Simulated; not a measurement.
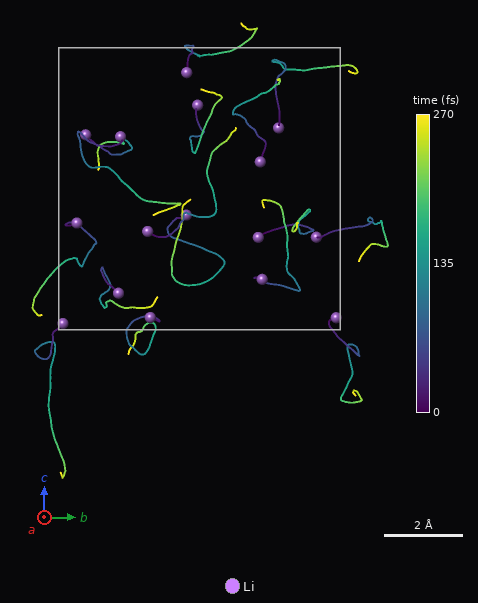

A Born-Oppenheimer molecular dynamics run of a 16-atom cell of Li, 270 fs long. It starts from the last geometry of an earlier run, with fresh velocities. Lines trace each atom's path, coloured by time; spheres stand at the starting positions. Seen along the a axis in the simulation cell.

All numbers below come from an electronic-structure code, DFT PBE, scalar-relativistic, plane waves, PAW. Set-up: plane-wave cutoff 420 eV; k-point mesh 2 × 2 × 2; Fermi-Dirac smearing 0.16 eV; low-accuracy preset; volume 1.15 times that of the reference cell; Langevin thermostat and barostat (NPT); set temperature 1260 K; time step 1 fs; friction 0.01 per fs; target pressure 0 GPa.

Input file:
```yaml
accuracy: low
crystal:
  lattice:
    - [7.312873, 0.0, 0.0]
    - [0.0, 7.312873, 0.0]
    - [0.0, 0.0, 7.312873]
  atoms:
    - { symbol: Li, position: [0.06532986, 0.0153412, 0.02163504] }
    - { symbol: Li, position: [0.67290395, -0.01486289, 0.04215418] }
    - { symbol: Li, position: [-0.02621021, 0.49332933, -0.20359738] }
    - { symbol: Li, position: [0.03826694, 0.06468967, 0.37814188] }
    - { symbol: Li, position: [0.30998034, 0.21242449, 0.12904653] }
    - { symbol: Li, position: [0.50581557, 0.45451986, -0.08805829] }
    - { symbol: Li, position: [0.48605627, -0.08546462, 0.32784005] }
    - { symbol: Li, position: [0.90571096, 0.32538396, 0.04283541] }
    - { symbol: Li, position: [0.15542517, 0.45301081, 0.40640252] }
    - { symbol: Li, position: [0.14371285, 0.70855483, 0.32713167] }
    - { symbol: Li, position: [0.2998238, 0.09589501, 0.6911905] }
    - { symbol: Li, position: [0.62585576, 0.31591707, 0.34817628] }
    - { symbol: Li, position: [0.84442236, 0.72244654, 0.17821526] }
    - { symbol: Li, position: [0.74927344, 0.21976095, 0.68450973] }
    - { symbol: Li, position: [0.17414441, 0.78071032, 0.71575438] }
    - { symbol: Li, position: [0.53980315, 0.71557429, 0.5951302] }
basis:
  ecutwfc: 420.0
kpoints:
  mp_grid: { grid: [2, 2, 2] }
hamiltonian:
  xc: pbe
scf:
  occupations: { method: fermi_dirac, width: 0.16 }
  lower_state_search: "off"
md:
  timestep: 1
  n_steps: 270
  ensemble: npt_langevin
  temperature: 1260.0
  initial_velocities: maxwell_boltzmann
  seed: 624614
  friction: 0.01
  pressure: 0.0
  fix_cell: [angles]
```

Launched with:
```bash
dft run input.yaml --threads 1 --pin off --max-ram 3072MiB --backend cpu --events-out ev --progress --plain --runs-dir out
```

**How do the atoms move?**

In the second half of the run the atoms are, in the root-mean-square, this far from where they began (common drift taken out): Li 1.90 Å. That is a large part of the typical shortest distance between atoms in the first frame, about 2.5 Å and still growing: the atoms leave their places as in a liquid.

Limits of the set-up: the k-point mesh may be coarse for a cell with partly filled bands; the program's low-accuracy preset was used.

Cost: 19 min on 1 thread of Intel(R) Xeon(R) Platinum 8488C (Sapphire Rapids) (shared host), peak memory 0.69 GiB.
